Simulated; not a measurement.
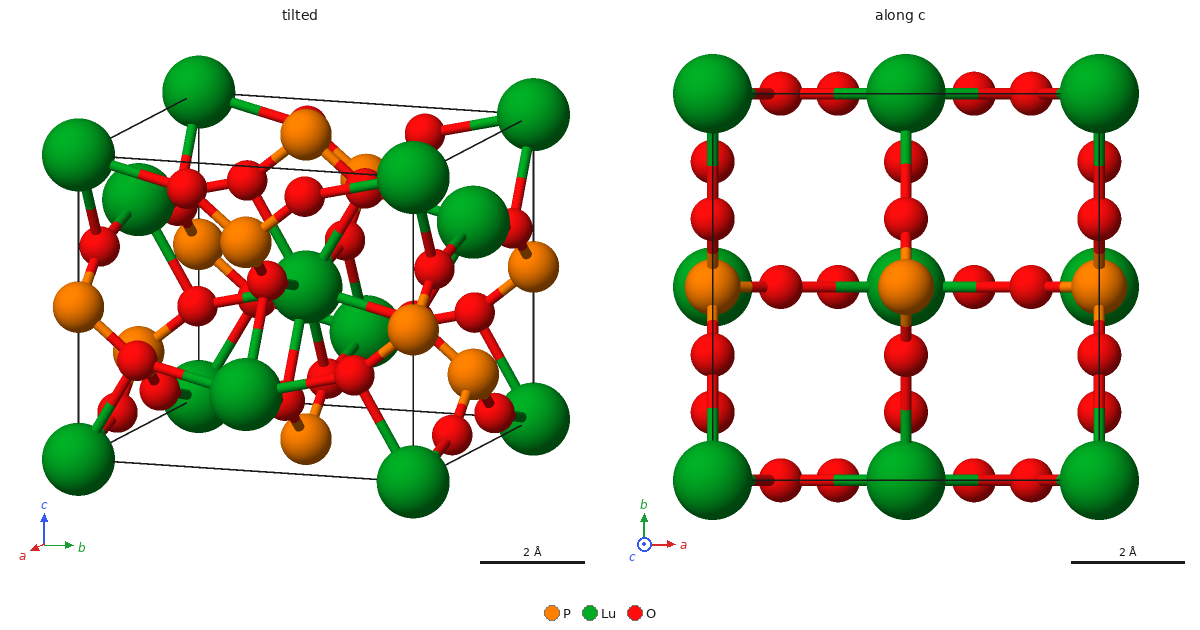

A ball-and-stick rendering, viewed slightly off an axis and along the c axis. The parallelepiped is the conventional unit cell.

LuPO4, space group I4_1/amd (No. 141), a = 6.882 Å, b = 6.882 Å, c = 5.997 Å, α = 90.00°, β = 90.00°, γ = 90.00°. Provenance: a structure type known for this compound. Earlier steps of the study may have refined or changed the cell and positions. The program was used for an electronic-structure calculation on it.

This one geometry was computed with an electronic-structure code (DFT, plane waves, PAW) at five levels of theory: PBE, PBEsol, r2SCAN, PBE with spin-orbit coupling and LDA.

> Which level gives the highest pressure at this volume, and what does that say about its equilibrium volume?

Highest: PBE (0.0 GPa) and PBE with spin-orbit coupling (-0.1 GPa), which points to the largest equilibrium volume. Lowest, with the smallest volume: LDA (-11.0 GPa). Levels within 0.5 GPa of each other can't be told apart.

> How does the band gap change with the level of theory?

LDA: a gap of 5.63 eV on the k-mesh; PBEsol: a gap of 5.69 eV on the k-mesh; PBE: a gap of 5.83 eV, direct; PBE with spin-orbit coupling: a gap of 5.83 eV on the k-mesh; r2SCAN: a gap of 6.55 eV on the k-mesh.

> Collect the results in a table.

| level | cutoff (eV) | k-mesh of the run's cell | gap (eV) | pressure (GPa) |
| --- | --- | --- | --- | --- |
| PBE | 420 | 6×6×6 | 5.83 | 0.0 |
| PBEsol | 420 | 6×6×6 | 5.69 | -5.3 |
| r2SCAN | 500 | 6×6×6 | 6.55 | -6.1 |
| PBE with spin-orbit coupling | 420 | 6×6×6 | 5.83 | -0.1 |
| LDA | 420 | 6×6×6 | 5.63 | -11.0 |

Gaps are taken on the k-mesh or band path of each run.

Wall time of the runs with 12 atoms in the input: LDA single point, 7.5 s; PBEsol single point, 7.6 s; r2SCAN single point, 15 s; PBE single point, 31 s; PBE single point with spin-orbit coupling, 77 s. They ran on 4 threads of Arm Neoverse V2. Launch command: `dft run input.yaml --threads 4 --pin off --max-ram 8192MiB --backend cpu --events-out ev --progress --plain --runs-dir out`. Each time covers all that its run computed. The hosts were shared, so the times are rough. The program was a development build.
